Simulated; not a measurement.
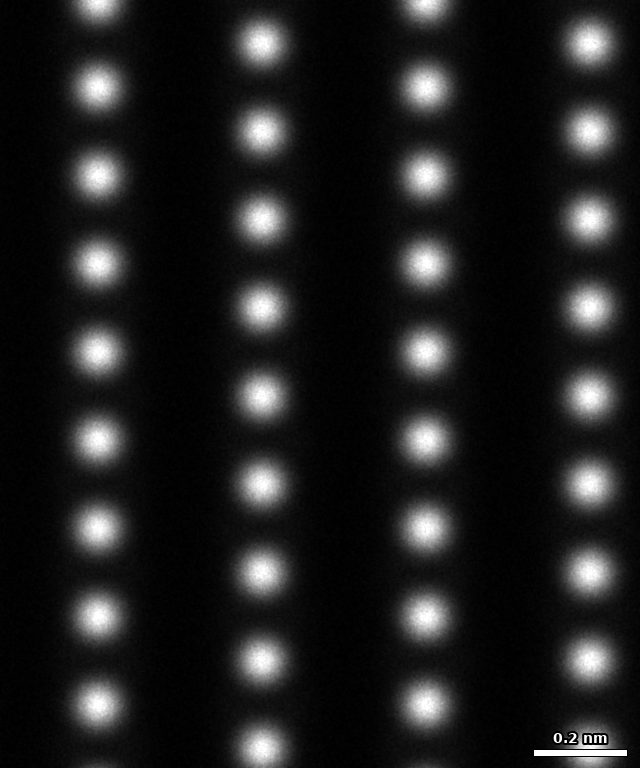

HAADF-like image of BaC$_{2}$ (I4/mmm, No. 139). The image is simulated as a sum over atoms of Z^1.7, blurred by a 0.77 Å probe (no channelling). The probe carries 15 % of its weight in a tail 2.5 times as wide. Shot noise was added. Structure used: coordinates from a relaxation with DFT PBEsol, scalar-relativistic, plane waves, PAW; the starting structure was generated, so it need not be a known form of this composition.

```xyz
6
Lattice="4.3134 0.0000 0.0000 0.0000 4.3134 0.0000 0.0000 0.0000 7.1698" Properties=species:S:1:pos:R:3 pbc="T T T"
Ba    0.0000    0.0000    0.0000
C     0.0000    0.0000    2.9541
C     2.1567    2.1567    0.6308
Ba    2.1567    2.1567    3.5849
C     2.1567    2.1567    6.5390
C     0.0000    0.0000    4.2158
```

> Along which zone axis is the crystal seen: [210], [101], [001] or [211]? (Directions equivalent by symmetry count as one.)

[210]. The projected cells are 1.93 × 3.71 Å, 105° for [210]; 2.16 × 3.70 Å, 90° for [101]; 3.05 × 3.05 Å, 90° for [001]; 1.50 × 3.70 Å, 91° for [211], and the image repeats as the [210] one does.

The PBEsol cell relaxation behind this (3 atoms in its input) took 23 s on 4 threads (processor not recorded). The program was a development build.
